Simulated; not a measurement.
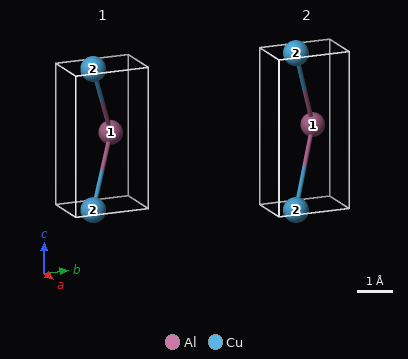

Two geometries of a crystal of AlCu (a generated structure, set up in P-6m2), drawn at one scale. One is the start of a relaxation, the other its converged end. The picture is a ball-and-stick view of the cell of the calculation, seen slightly off an axis.

Level of theory: DFT PBE, scalar-relativistic, plane waves, PAW. Set-up: plane-wave cutoff 420 eV; k-point mesh 24 × 24 × 12; occupations gaussian; smearing width 0.1 eV; no spin polarisation; cell and atoms relaxed; force threshold 0.01 eV/Å; at most 80 steps.

Question: Which one is relaxed?

Answer: Structure 1 is the relaxed one. After 6 accepted moves (8 points after the start) the energy has fallen by 70.5 meV per atom. All forces vanish by symmetry, so only the cell relaxes. The pressure goes from −2.76 to 0.00 GPa. The SCF was repeated twice at an unchanged geometry on a basis and grid sized afresh for the cell, which shifted the energy by less than 0.05 meV per atom at most. The atoms keep their places relative to the cell (all moves are under 0.005 Å). The volume changes by −3.3 %, with a = b 2.691 → 2.789 Å (+3.7 %), c 4.528 → 4.075 Å (−10.0 %). Near-neighbour distances that change, for instance: Al1–Cu2 2.746 → 2.597 Å, Cu2–Cu2 2.691 → 2.789 Å, Al1–Al1 2.691 → 2.789 Å. The space group stays P-6m2 (No. 187).

Timing: the PBE cell relaxation behind this (2 atoms in its input) needed 2.6 min of wall time on one thread of Intel Xeon at 2.7 GHz, with a peak memory of 0.54 GiB. The command was `dft run input.yaml --threads 1 --pin off --max-ram 2560MiB --backend cpu --events-out ev --progress --plain --runs-dir out`. The host was shared, so the time is rough. The program was a development build.
